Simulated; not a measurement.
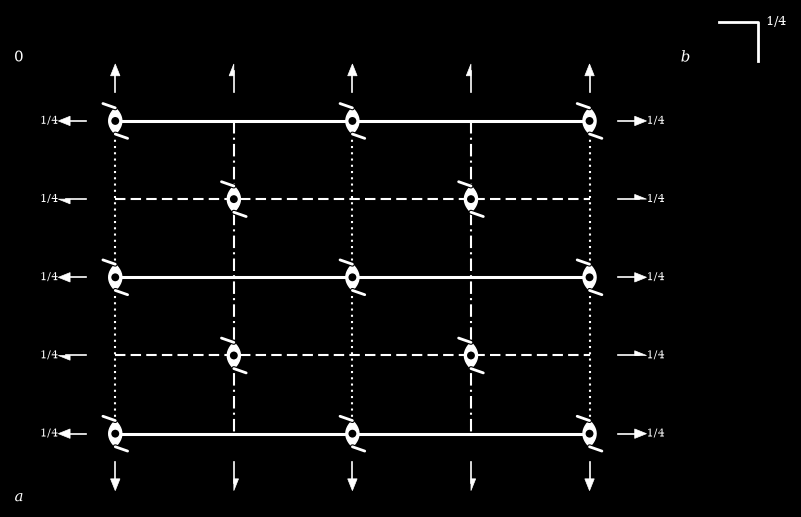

Symmetry elements of a space group, projected down c, computed from the operations of a computed or model structure of composition LiVCrO4, which need not be its known form.

Symbols follow the International Tables: origin at the upper left, the third axis towards the viewer; heavy, dashed, dotted, dash-dotted and dash-dot-dot lines are mirror, in-plane glide, out-of-plane glide, diagonal (n; with arrows d) and double (e) glide planes seen edge on; arrows at the rim are 2 (full head) and 2₁ (half head) axes in the plane; the corner sign is a plane parallel to the page; fractions are heights. Handed screw axes carry their printed symbol instead of tails.

Question: Identify the space group.

Answer: Cmcm (No. 63); C-centred orthorhombic, point group mmm, 16 general positions a cell.

Question: List the elements shown.

Answer: 2₁ axes along c at (0, 0), (0, 1/2), (1/4, 1/4), (1/4, 3/4), (1/2, 0), (1/2, 1/2), (3/4, 1/4), (3/4, 3/4); inversion centres at (0, 0), (0, 1/2), (1/4, 1/4), (1/4, 3/4), (1/2, 0), (1/2, 1/2), (3/4, 1/4), (3/4, 3/4); mirror planes normal to a, at x = 0, 1/2; b glide planes normal to a, at x = 1/4, 3/4; c glide planes normal to b, at y = 0, 1/2; n glide planes normal to b, at y = 1/4, 3/4; a mirror plane normal to c at height 1/4; 2 axes along a at height 0; 2 axes along b at height 1/4; 2₁ axes along a at height 0; 2₁ axes along b at height 1/4. Heights repeat every half period; positions are (a, b) fractions, modulo 1.

Time and hardware: the calculation behind this (14 atoms in its input) needed 2.2 min (wall time) on 2 threads of Arm Neoverse V2, with a peak memory of 0.76 GiB. Command: `dft run input.yaml --threads 2 --pin off --max-ram 4096MiB --backend cpu --events-out ev --progress --plain --runs-dir out`. The host was shared with other jobs. The program was a development build.
